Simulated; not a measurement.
Geometry relaxation of Bi$_{2}$Te$_{3}$ (part 1 of 2)

Bi$_{2}$Te$_{3}$ (R-3m, 5 atoms in the cell), computed with DFT PBE, scalar-relativistic, plane waves, PAW, no spin polarisation.

It belongs to a series of runs on one base structure; here: volume × 1.040. Figures and captions count atoms from 1; the log counts them from 0 in places.

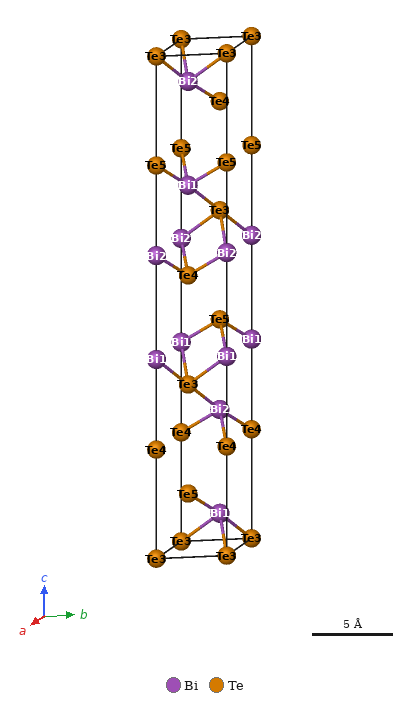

The starting structure (ball-and-stick view of the cell 3 times as large as that of the calculation, set on its symmetry axes, seen slightly off an axis; atoms are numbered from 1 in the order of the input). An atom can appear more than once, as a periodic image. Near neighbours in the periodic cell (some may lie outside the picture): Bi has 6 Te at 3.11 to 3.31 Å; Te has 6 Bi at 3.31 Å; Te has 3 Bi at 3.11 Å.

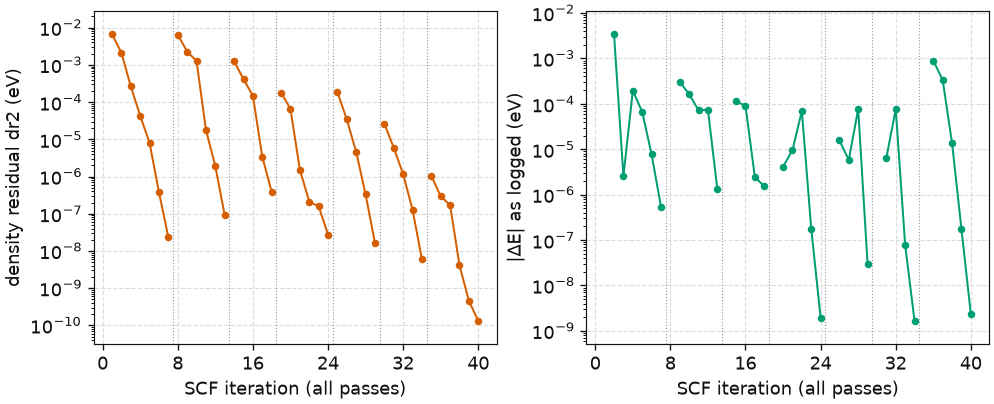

Convergence of the self-consistent field: density residual dr2 and size of the energy change against the SCF iteration. The dotted lines part the SCF passes of the relaxation: geometry steps, rejected trials and re-solves on a re-selected basis. The 7 passes take 5 to 7 iterations each, 40 in all.

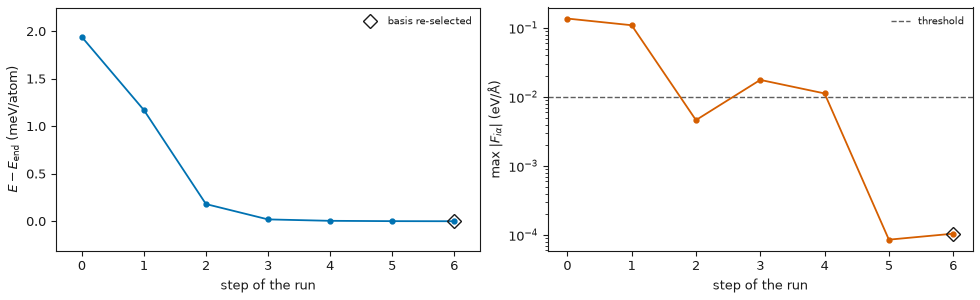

Progress of the relaxation, step by step (the first geometry is step 0 here and step 1 in the log).

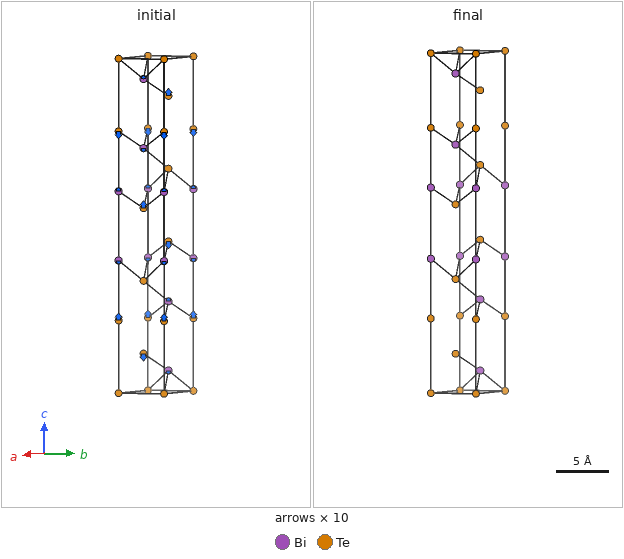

Before (left) and after (right) the relaxation, at one scale (ball-and-stick view of the cell 3 times as large as that of the calculation, set on its symmetry axes, seen at an oblique angle). The blue arrows give the displacements (without the part carried along by the change of the cell), magnified 10 times. The energy falls by 1.9 meV per atom in 5 geometry steps. The largest force component goes from 0.14 to 0.00011 eV/Å. The pressure goes from −1.01 to −0.23 GPa. The largest moves relative to the cell, 0.080 Å, are those of Te4 and Te5. By element the largest moves are Te 0.080 Å, Bi 0.042 Å. The drawn cell changes at constant volume: a = b 4.487 → 4.451 Å (−0.8 %), c 32.678 → 33.210 Å (+1.6 %). Among the contacts that change: Bi1–Te5 3.113 → 3.090 Å, Bi1–Te3 3.315 → 3.293 Å. The space group stays R-3m (No. 166). A last SCF at the same geometry on a re-selected plane-wave basis shifts the energy by next to nothing (0.0 meV per atom). (Atoms are counted from 1 in the order of the input.)

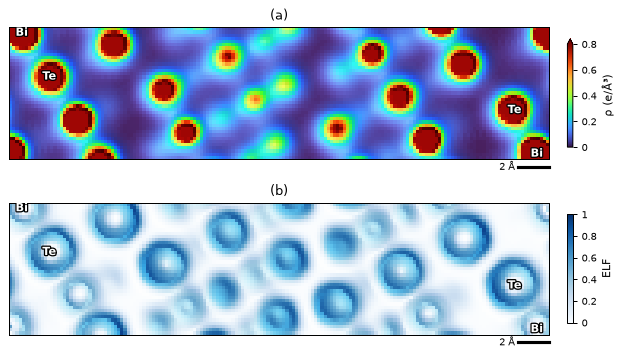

(a) valence pseudo-density; (b) electron localisation function on the (111) plane of the conventional cell. The section cuts through Bi and Te sites. Bi–Te (3.09 Å): ρ at the midpoint is about 0.28 e/Å³; the ELF peaks at about 0.65 in the valence shell of Te, 1.3 Å from its nucleus, and drops to about 0.35 between the two atoms. Bi–Te (3.29 Å): ρ at the midpoint is about 0.19 e/Å³; the ELF peaks at about 0.65 in the valence shell of Te, 1.3 Å from its nucleus, and drops to about 0.30 between the two atoms. Away from the nuclei the density in this plane falls to 0.005 e/Å³ at its lowest. The strong features right at Bi lie inside the PAW spheres (semicore, d or f shells) and say nothing about bonding. The plotted fields are those of the smooth pseudo-waves, so they aren't physical inside the PAW spheres.

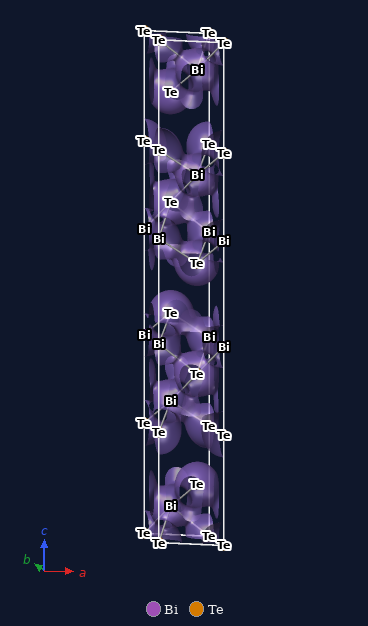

Isosurface of the valence charge density (pseudo) at 0.15 e/Å³ (purple), seen slightly off an axis. Sticks mark near contacts. The outline is the cell set on symmetry axes. At this value the density is joined into sheets; it holds about 90 % of the electrons treated as valence (semicore included). On the grid the lowest density along these lines, outside the cores, is 0.28 e/Å³ (Bi–Te, 3.09 Å) and 0.19 e/Å³ (Bi–Te, 3.29 Å).

The input and output of the run follow.

The input:
```yaml
crystal:
  lattice:
    - [2.2433980531, 1.2952264699, 10.8926434994]
    - [-2.2433980531, 1.2952264699, 10.8926434994]
    - [0.0, -2.5904529397, 10.8926434994]
  atoms:
    - { symbol: Bi, position: [0.3966246676, 0.3966246676, 0.3966246676] }
    - { symbol: Bi, position: [0.6033753324, 0.6033753324, 0.6033753324] }
    - { symbol: Te, position: [0.0, 0.0, 0.0] }
    - { symbol: Te, position: [0.2172118431, 0.2172118431, 0.2172118431] }
    - { symbol: Te, position: [0.7827881569, 0.7827881569, 0.7827881569] }
basis:
  ecutwfc: 420
  ecutrho_ratio: 4
kpoints:
  mp_grid: { grid: [8, 8, 8] }
hamiltonian:
  xc: pbe
scf:
  occupations: { method: gaussian, width: 0.05 }
output:
  forces: true
  stress: true
  eigenvalues: true
  write_density: true
  write_potential: true
  elf: true
  volumetric_format: npy
relax:
  f_tol: 0.01
  max_steps: 40
  cell: { stress_tol: 0.1, fix: [volume] }
```

Launch command:
```bash
dft run input.yaml --threads 4 --pin off --max-ram 7168MiB --backend cpu --events-out ev --progress --plain --runs-dir out
```

Log:
```
basis.fft_grid_basis auto: the FFT boxes are laid along the combinations [[1, -1, 0], [0, 1, 0], [0, -1, 1]] of the cell's own vectors, 4.487, 11.196 and 4.487 Å long. The dense box has 30×75×30 points. Along the cell's own vectors, as sized, it would have 75×75×75, 6.25 times as many. Of the 12 symmetry operations that the crystal satisfies within crystal.symmetry.tolerance (time reversal apart; of a slab, those that keep its plane) the dense box along the cell's own vectors carries 12, and the one as laid loses 8 of those. basis.fft_grid_basis: typed keeps the cell's own vectors: state it where this run's energies or levels are differenced outside the engine with another run's, or held beside a run that keeps those vectors. Those combinations have planes normal to reciprocal vector 3, as the cell's own vectors have. Each planar average written beside output.write_density, output.write_potential has a row for each plane of the box: 30. The volumetric files lie along those combinations, not along the cell's own vectors: a cube or XSF file states them, and fields.json those of NumPy files.
Engine: dft, aarch64-unknown-linux-gnu
Pseudopotentials: kind: paw
Pseudopotential: Bi, paw, valence charge 15, recommended cutoff 420 eV (normal), Bi.paw
Pseudopotential: Te, paw, valence charge 16, recommended cutoff 420 eV (normal), Te.paw
Functional definition: PBE
  parameter kappa = 0.804
  parameter beta = 0.06672455060314922
  exchange = pbe_x(kappa = kappa, mu = beta*pi^2/3)
  correlation = pbe_c(beta = beta)
Crystal: 5 atoms, lattice volume = 189.905 Å³
Basis set: ecut = 420 eV, 3691 PW (Γ), FFT grids on a1−a2, a2, −a2+a3, exchange–correlation on 60×150×60 points (8 copies of the dense FFT grid, shifted against one another)
Bands: 47, of which v1, the nominal top of the filled ones, is band 39 counted from 1 (38 counted from 0)
Symmetry: 12 space group operations
Space group: R-3m (ITA 166), of the structure as read, at distance tolerance 5.7e-5 Å
k-points: 65 of 512
Non-local potential: Bi, projectors of the file, l = 0: 2, l = 1: 2, l = 2: 2, l = 3: 2
Non-local potential: Te, projectors of the file, l = 0: 2, l = 1: 2, l = 2: 2, l = 3: 2
PAW form: soft (Blöchl's): semilocal exchange-correlation on the pseudo side does not see the compensation charge
PAW one-centre angular grid: Bi, 590 points (default); XC on 64 Gauss nodes
PAW one-centre angular grid: Te, 590 points (default); XC on 64 Gauss nodes
Initial density: superposition of atomic densities (neutral atoms: chi_scale 0, normalization atom), corrected by the library's trained network
Initial wavefunctions: pseudopotential atomic-orbital guess
Functional: x = pbe(κ = 0.804, μ = 0.2195149727645171), c = pbe(β = 0.06672455060314922)
SCF iter   1: F=—  HF=-45734.163151 eV  |F-HF|=—  |Δ(HF+E_count)|=         —  Δρ=1.21e-3  dr2=6.69e-3  ethr=1.77e-3  ⟨swp⟩=9.3  Hψ=13230  notcnv=0  defer=6
preconditioner: auto → Resta (q_TF=auto, 2.352 Å⁻¹)  ε∞=4.1  [insulator: Δε(μ)=0.609 eV  Ē_g=8.145 eV  σ=0.050 eV  W_gap=1.00  n_scr=44 (ndim 8)  ℏωp=14.3 eV  f_vac=0.053  D(μ)=0.00/eV (n_scr^D=0)  ε∞_Penn≈4.1]
SCF iter   2: F=—  HF=-45734.159732 eV  |F-HF|=—  |Δ(HF+E_count)|=   3.42e-3  Δρ=5.88e-4  dr2=2.11e-3  ethr=8.57e-6  ⟨swp⟩=2.1  Hψ=6189  notcnv=0  defer=34
SCF iter   3: F=—  HF=-45734.159729 eV  |F-HF|=—  |Δ(HF+E_count)|=   2.54e-6  Δρ=3.55e-4  dr2=2.63e-4  ethr=2.70e-6  ⟨swp⟩=1.8  Hψ=3165  notcnv=0  defer=34
SCF iter   4: F=—  HF=-45734.159924 eV  |F-HF|=—  |Δ(HF+E_count)|=   1.95e-4  Δρ=1.42e-4  dr2=4.27e-5  ethr=3.37e-7  ⟨swp⟩=2.0  Hψ=4491  notcnv=0  defer=34
SCF iter   5: F=—  HF=-45734.159858 eV  |F-HF|=—  |Δ(HF+E_count)|=   6.66e-5  Δρ=5.84e-5  dr2=7.93e-6  ethr=5.48e-8  ⟨swp⟩=2.0  Hψ=3859  notcnv=0  defer=34
SCF iter   6: F=—  HF=-45734.159865 eV  |F-HF|=—  |Δ(HF+E_count)|=   7.68e-6  Δρ=1.06e-5  dr2=3.72e-7  ethr=1.02e-8  ⟨swp⟩=2.9  Hψ=5390  notcnv=0  defer=34
SCF iter   7: F=-45734.159866 eV  HF=-45734.159866 eV  |F-HF|=1.28e-8  |Δ(HF+E_count)|=   5.45e-7  Δρ=2.64e-6  dr2=2.31e-8  ethr=1.28e-10  ⟨swp⟩=16.2  Hψ=25371  notcnv=0
SCF 1 converged in 7 iterations: F = -45734.159866 eV  dr2 = 2.31e-8
  greatest PAW one-centre occupation: 0.998 electrons in one spin orbital (limit 2), on the Te atom at site 4 (counted from 0), in its partial waves of l = 2
relax step   1: F+E_penalty+E_count = -45734.15986600 eV  Δ(F+E_penalty+E_count) = +0.000e0 eV  max|allowed force component| = 1.369e-1 eV/Å  Δτ_max = 0.0000 Å  P = -1.012 GPa  Ω = 189.905 Å³  fix = [volume]  reactions: volume -1.012 GPa  (7 SCF iters, dr2 threshold 1.00e-7 eV, accepted)
Basis set: ecut = 420 eV, 3697 PW (Γ), FFT grids on a1−a2, a2, −a2+a3, exchange–correlation on 60×150×60 points (8 copies of the dense FFT grid, shifted against one another)
Initial density: handed on by an earlier stage of this run
Initial wavefunctions: those handed on with the density
iter 1 solved again at ethr=8.22e-6 eV; its pass at ethr=3.10e-3 eV (dr2=6.41e-3 eV) is discarded
SCF iter   1: F=—  HF=-45734.163999 eV  |F-HF|=—  |Δ(HF+E_count)|=         —  Δρ=2.20e-3  dr2=6.53e-3  ethr=8.22e-6  ⟨swp⟩=2.2  Hψ=15713  notcnv=0
preconditioner: auto → Resta (q_TF=auto, 2.352 Å⁻¹)  ε∞=4.0  [insulator: Δε(μ)=0.638 eV  Ē_g=8.238 eV  σ=0.050 eV  W_gap=1.00  n_scr=44 (ndim 8)  ℏωp=14.3 eV  f_vac=0.073  D(μ)=0.00/eV (n_scr^D=0)  ε∞_Penn≈4.0]
SCF iter   2: F=—  HF=-45734.163695 eV  |F-HF|=—  |Δ(HF+E_count)|=   3.05e-4  Δρ=1.29e-3  dr2=2.27e-3  ethr=8.22e-6  ⟨swp⟩=1.4  Hψ=3176  notcnv=0
SCF iter   3: F=—  HF=-45734.163857 eV  |F-HF|=—  |Δ(HF+E_count)|=   1.63e-4  Δρ=4.11e-4  dr2=1.27e-3  ethr=2.91e-6  ⟨swp⟩=2.1  Hψ=3594  notcnv=0
SCF iter   4: F=—  HF=-45734.163785 eV  |F-HF|=—  |Δ(HF+E_count)|=   7.21e-5  Δρ=8.92e-5  dr2=1.78e-5  ethr=1.63e-6  ⟨swp⟩=1.7  Hψ=3314  notcnv=0
SCF iter   5: F=—  HF=-45734.163711 eV  |F-HF|=—  |Δ(HF+E_count)|=   7.41e-5  Δρ=2.92e-5  dr2=1.88e-6  ethr=2.28e-8  ⟨swp⟩=2.0  Hψ=4618  notcnv=0
SCF iter   6: F=-45734.163713 eV  HF=-45734.163712 eV  |F-HF|=1.11e-7  |Δ(HF+E_count)|=   1.33e-6  Δρ=6.41e-6  dr2=8.97e-8  ethr=6.41e-10  ⟨swp⟩=13.6  Hψ=25650  notcnv=0
SCF 2 converged in 6 iterations: F = -45734.163713 eV  dr2 = 8.97e-8
  Residual-converged pass: ⟨swp⟩=1.0  Hψ=3317  notcnv=0  max |occ|·‖R‖ = 7.1e-9 eV (tolerance 1.0e-8 eV)  dr2=8.97e-8  dr2_onsite=5.17e-9  max |Δocc| = 3.4e-27
relax step   2: F+E_penalty+E_count = -45734.16371260 eV  Δ(F+E_penalty+E_count) = -3.847e-3 eV  max|allowed force component| = 1.095e-1 eV/Å  Δτ_max = 0.0971 Å  P = -0.040 GPa  Ω = 189.905 Å³  energy of the carried Pulay correction = +9.612e-18 eV  fix = [volume]  reactions: volume -0.040 GPa  (6 SCF iters, dr2 threshold 5.00e-7 eV, accepted)
Basis set: ecut = 420 eV, 3685 PW (Γ), FFT grids on a1−a2, a2, −a2+a3, exchange–correlation on 60×150×60 points (8 copies of the dense FFT grid, shifted against one another)
iter 1 solved again at ethr=1.55e-6 eV; its pass at ethr=3.10e-3 eV (dr2=1.21e-3 eV) is discarded
SCF iter   1: F=—  HF=-45734.168865 eV  |F-HF|=—  |Δ(HF+E_count)|=         —  Δρ=7.49e-4  dr2=1.25e-3  ethr=1.55e-6  ⟨swp⟩=3.0  Hψ=15248  notcnv=0
preconditioner: auto → Resta (q_TF=auto, 2.352 Å⁻¹)  ε∞=4.0  [insulator: Δε(μ)=0.647 eV  Ē_g=8.205 eV  σ=0.050 eV  W_gap=1.00  n_scr=44 (ndim 8)  ℏωp=14.3 eV  f_vac=0.068  D(μ)=0.00/eV (n_scr^D=0)  ε∞_Penn≈4.0]
SCF iter   2: F=—  HF=-45734.168752 eV  |F-HF|=—  |Δ(HF+E_count)|=   1.13e-4  Δρ=4.49e-4  dr2=4.15e-4  ethr=1.55e-6  ⟨swp⟩=1.7  Hψ=3320  notcnv=0
SCF iter   3: F=—  HF=-45734.168662 eV  |F-HF|=—  |Δ(HF+E_count)|=   9.04e-5  Δρ=2.07e-4  dr2=1.47e-4  ethr=5.32e-7  ⟨swp⟩=1.6  Hψ=3266  notcnv=0
SCF iter   4: F=—  HF=-45734.168659 eV  |F-HF|=—  |Δ(HF+E_count)|=   2.41e-6  Δρ=3.71e-5  dr2=3.37e-6  ethr=1.88e-7  ⟨swp⟩=2.0  Hψ=4230  notcnv=0
SCF iter   5: F=-45734.168661 eV  HF=-45734.168661 eV  |F-HF|=2.04e-7  |Δ(HF+E_count)|=   1.54e-6  Δρ=1.30e-5  dr2=3.88e-7  ethr=6.41e-10  ⟨swp⟩=13.4  Hψ=28079  notcnv=0
SCF 3 converged in 5 iterations: F = -45734.168661 eV  dr2 = 3.88e-7
  Residual-converged pass: ⟨swp⟩=1.0  Hψ=3318  notcnv=0  max |occ|·‖R‖ = 7.1e-9 eV (tolerance 1.0e-8 eV)  dr2=3.88e-7  dr2_onsite=9.59e-9  max |Δocc| = 9.8e-30
relax step   3: F+E_penalty+E_count = -45734.16866115 eV  Δ(F+E_penalty+E_count) = -4.949e-3 eV  max|allowed force component| = 4.631e-3 eV/Å  Δτ_max = 0.0311 Å  P = -0.360 GPa  Ω = 189.905 Å³  fix = [volume]  reactions: volume -0.360 GPa  (5 SCF iters, dr2 threshold 5.00e-7 eV, accepted)
iter 1 solved again at ethr=2.38e-7 eV; its pass at ethr=3.10e-3 eV (dr2=1.86e-4 eV) is discarded
SCF iter   1: F=—  HF=-45734.169532 eV  |F-HF|=—  |Δ(HF+E_count)|=         —  Δρ=3.07e-4  dr2=1.81e-4  ethr=2.38e-7  ⟨swp⟩=3.1  Hψ=16989  notcnv=0
preconditioner: auto → Resta (q_TF=auto, 2.352 Å⁻¹)  ε∞=4.0  [insulator: Δε(μ)=0.689 eV  Ē_g=8.212 eV  σ=0.050 eV  W_gap=1.00  n_scr=44 (ndim 8)  ℏωp=14.3 eV  f_vac=0.069  D(μ)=0.00/eV (n_scr^D=0)  ε∞_Penn≈4.0]
SCF iter   2: F=—  HF=-45734.169528 eV  |F-HF|=—  |Δ(HF+E_count)|=   4.11e-6  Δρ=1.80e-4  dr2=6.53e-5  ethr=2.32e-7  ⟨swp⟩=1.0  Hψ=3056  notcnv=0
SCF iter   3: F=—  HF=-45734.169538 eV  |F-HF|=—  |Δ(HF+E_count)|=   9.52e-6  Δρ=2.42e-5  dr2=1.53e-6  ethr=8.37e-8  ⟨swp⟩=2.0  Hψ=3684  notcnv=0
SCF iter   4: F=—  HF=-45734.169468 eV  |F-HF|=—  |Δ(HF+E_count)|=   6.99e-5  Δρ=8.80e-6  dr2=2.11e-7  ethr=1.96e-9  ⟨swp⟩=2.0  Hψ=4721  notcnv=0
SCF iter   5: F=—  HF=-45734.169468 eV  |F-HF|=—  |Δ(HF+E_count)|=   1.79e-7  Δρ=3.09e-6  dr2=1.58e-7  ethr=6.42e-11  ⟨swp⟩=11.8  Hψ=22576  notcnv=0
SCF iter   6: F=-45734.169468 eV  HF=-45734.169468 eV  |F-HF|=1.62e-8  |Δ(HF+E_count)|=   1.95e-9  Δρ=1.76e-6  dr2=2.74e-8  ethr=6.42e-11  ⟨swp⟩=8.0  Hψ=19351  notcnv=0
SCF 4 converged in 6 iterations: F = -45734.169468 eV  dr2 = 2.74e-8
```

Time and hardware: a run of the PBE fixed-volume relaxation behind this (5 atoms in its input) took 65 s on 4 threads of Arm Neoverse V2, with a peak memory of 0.83 GiB. The host was shared with other jobs. The program was a development build.
